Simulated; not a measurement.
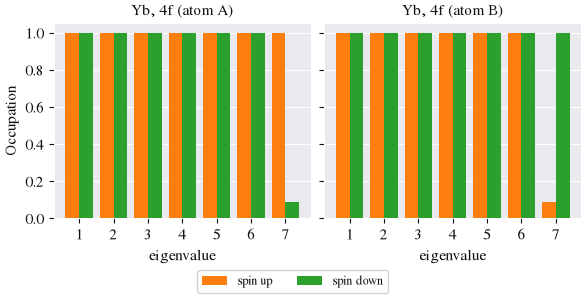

Eigenvalues of the local occupation matrix of the f shell, one panel for each unlike atom (Löwdin-orthogonalised atomic projectors).

Input of the run:

```
crystal:
  lattice:
    - [3.2827116216, 0.0, 0.0]
    - [-1.6413558108, 2.861714116, 0.0]
    - [0.0, 0.0, 5.9860208666]
  atoms:
    - { symbol: Yb, position: [0.9983442074, 0.9966884149, 0.0], spin: 1.0 }
    - { symbol: "N", position: [0.6683224592, 0.3366449185, 0.25] }
    - { symbol: Yb, position: [0.9983442074, 0.9966884149, 0.5], spin: -1.0 }
    - { symbol: "N", position: [0.6683224592, 0.3366449185, 0.75] }
basis:
  ecutwfc: 420
  ecutrho_ratio: 4
kpoints:
  mp_grid: { grid: [5, 5, 3] }
hamiltonian:
  xc: pbe
  hubbard: { sites: [{ species: Yb, l: f, u_eff: 6.0 }] }
scf:
  occupations: { method: gaussian, width: 0.05 }
output:
  forces: true
  stress: true
  eigenvalues: true
  populations: true
  hubbard: { sites: [{ species: Yb, l: f }] }
  write_density: true
  write_potential: true
  elf: true
  volumetric_format: npy
magnetization:
  spin_polarized: true
```

Launched with:
```bash
dft run input.yaml --threads 2 --pin off --max-ram 2662MiB --backend cpu --events-out ev --progress --plain --runs-dir out
```

Q: How many states of the shell are filled, counting eigenvalues over 0.6?

A: Counting eigenvalues over 0.6 as filled, Yb (atom A) has 13 filled f states (f¹³), 7 up and 6 down; the eigenvalues sum to 13.1; Yb (atom B) has 13 filled f states (f¹³), 6 up and 7 down; the eigenvalues sum to 13.1. The small eigenvalues come from mixing with neighbours' orbitals.

The structure was built from a prototype or by substitution, so it need not be a known phase. The k mesh is coarse for this system. Spin-orbit coupling is left out, which matters for Yb. Open shells can settle in several states, and this one need not be the lowest.

The PBE+U single point behind this (4 atoms in its input) took 43 s of wall time on 2 threads of Arm Neoverse V2, with a peak memory of 0.42 GiB. The host was shared, so the time is rough. The program was a development build.
